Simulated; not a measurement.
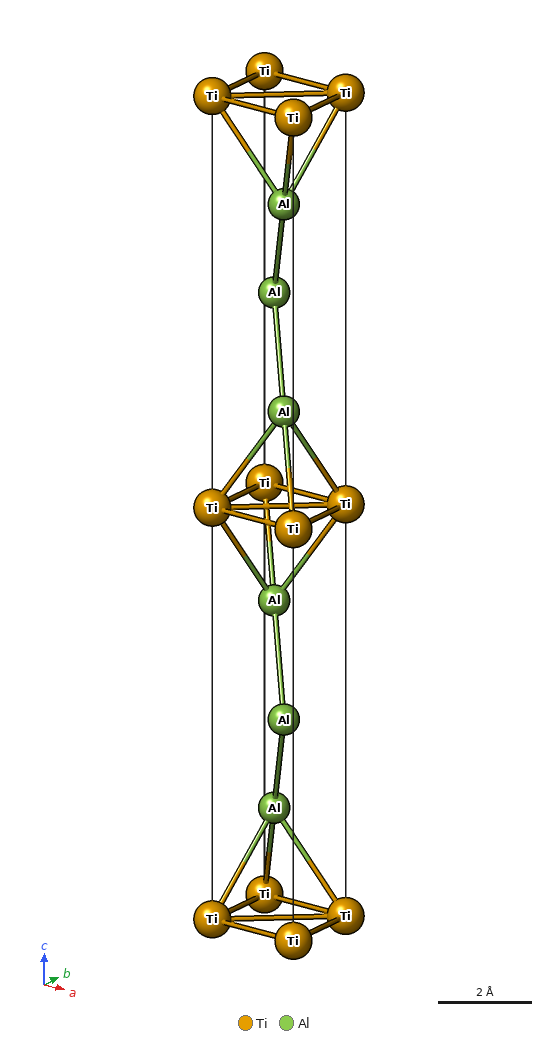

Structure drawing (ball-and-stick), viewed slightly off an axis. The edges of the conventional unit cell are marked. Cell: a = 2.91 Å, b = 2.91 Å, c = 18.23 Å, α = 90.00°, β = 90.00°, γ = 120.00°.

It goes back to a structure type filled with these elements by a generator (whether the compound takes this form wasn't checked). Earlier steps of the study may have refined or changed the cell and positions. It went into a calculation with the program.

> Explain the picture.

The stoichiometry is TiAl3. The space group is P6_3/mmc (No. 194); the lattice is primitive hexagonal. Content of the cell: 2 Ti, 6 Al (Z = 2). Neighbours within bonding distance: Ti 12 and Al 12.

Calculation details: unnamed code, DFT PBE, scalar-relativistic, plane waves, PAW; wavefunction cutoff 420 eV, a 12×12×2 k-point grid, Gaussian smearing of 0.1 eV, no spin polarisation.

> How large a gap does the method give, if there is one?

No gap: in this calculation bands cross the Fermi level.

> How charged are the atoms, by the Bader scheme?

Ti +0.58 e; Al -0.21 to -0.16 e.

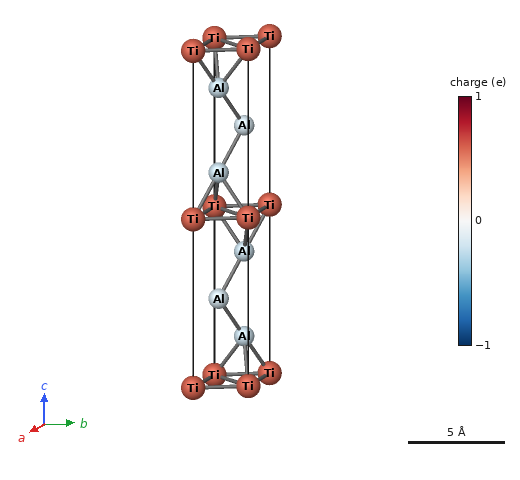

The atoms coloured by those charges. The run's cell of 8 atoms is drawn.

> Is the structure in equilibrium?

Yes. All forces vanish to within 0.01 eV/Å. The pressure is 0.0 GPa, close to zero.

Time and hardware: the PBE single point behind this (8 atoms in its input) needed 58 s (wall time) on one thread of AMD EPYC 9R45 (Zen 5), with a peak memory of 0.66 GiB. The command was `dft run input.yaml --threads 1 --pin off --max-ram 2560MiB --backend cpu --events-out ev --progress --plain --runs-dir out`. The host was shared, so the time is rough. The program was a development build.
